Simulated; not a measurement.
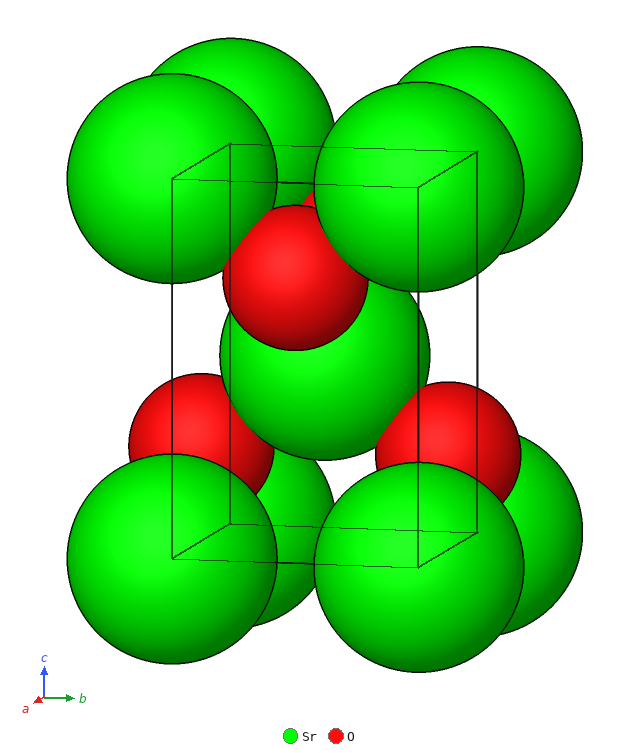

We look at a space-filling model of the crystal slightly off an axis. The wireframe shows the conventional unit cell.

SrO, space group I-4m2 (No. 119), a = 3.841 Å, b = 3.841 Å, c = 5.820 Å, α = 90.00°, β = 90.00°, γ = 90.00°. It goes back to a structure type filled with these elements by a generator (whether the compound takes this form wasn't checked). The cell was then strained or its atoms displaced on purpose. It was run through an electronic-structure code as a DFT input.

This one geometry was computed with an electronic-structure code (DFT, plane waves, PAW) at three levels of theory: r2SCAN, PBE and HSE06. It was relaxed with r2SCAN and then strained.

> How does the band gap change with the level of theory?

PBE: a gap of 2.52 eV, indirect; r2SCAN: a gap of 2.90 eV, indirect; HSE06: a gap of 3.86 eV, indirect.

> Collect the results in a table.

| level | cutoff (eV) | k-mesh of the run's cell | gap (eV) | pressure (GPa) |
| --- | --- | --- | --- | --- |
| r2SCAN | 500 | 8×8×8 | 2.90 | 0.7 |
| PBE | 420 | 8×8×8 | 2.52 | 1.7 |
| HSE06 | 420 | 6×6×6 | 3.86 | 0.4 |

Gaps are taken on the k-mesh or band path of each run.

Wall times with 2 atoms in the input: PBE single point, 3.4 s; r2SCAN single point, 5.8 s; HSE06 single point, 87 s. They ran on 4 threads (processor not recorded). Launch command: `dft run input.yaml --threads 4 --pin off --max-ram 3686MiB --backend cpu --events-out ev --progress --plain --runs-dir out`. This isn't a like-for-like benchmark. The program was a development build.
